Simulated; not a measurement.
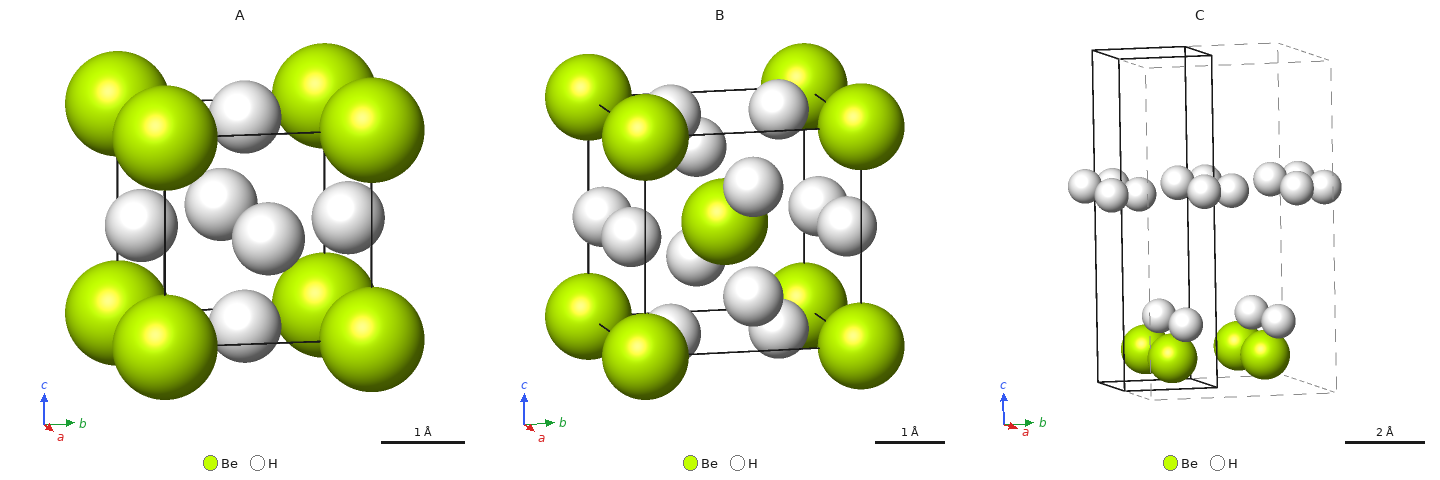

Three structures of BeH3, each relaxed to rest (conventional cells in solid outline, small ones repeated, each panel with its own scale). Method: DFT PBE, scalar-relativistic, plane waves, PAW, without spin polarisation.

Give the type and space group of each panel.

A: Cu₃Au (L1₂) type, Pm-3m; B: Cr₃Si (A15) type, Pm-3n; C: 4 atoms a cell on a primitive monoclinic lattice, Pm.

Rank them by energy, lowest first.

C, then A (+362 meV/atom) and B (+492 meV/atom), energies at zero smearing.

Collect the results in a table.

| panel | structure | E − E(lowest) (meV/atom) | volume (Å³/atom) | gap (eV) |
| --- | --- | --- | --- | --- |
| C | Pm | 0 | 11.3 | metal |
| A | Pm-3m | 362 | 4.2 | metal |
| B | Pm-3n | 492 | 4.4 | metal |

Some of these may be structure types tried for this composition rather than known phases, and the most stable form need not be among them. Gaps are taken on the k-mesh, the band path or extra points of each run.

Run times: 3 timed runs behind this (PBE cell relaxation; inputs of 4 to 8 atoms) took 9.8 s to 1.8 min of wall time each, on one thread of Intel Xeon 6975P-C (Granite Rapids) or Intel Xeon Platinum 8259CL (Skylake/Cascade Lake). The hosts were shared with other jobs. The program was a development build.
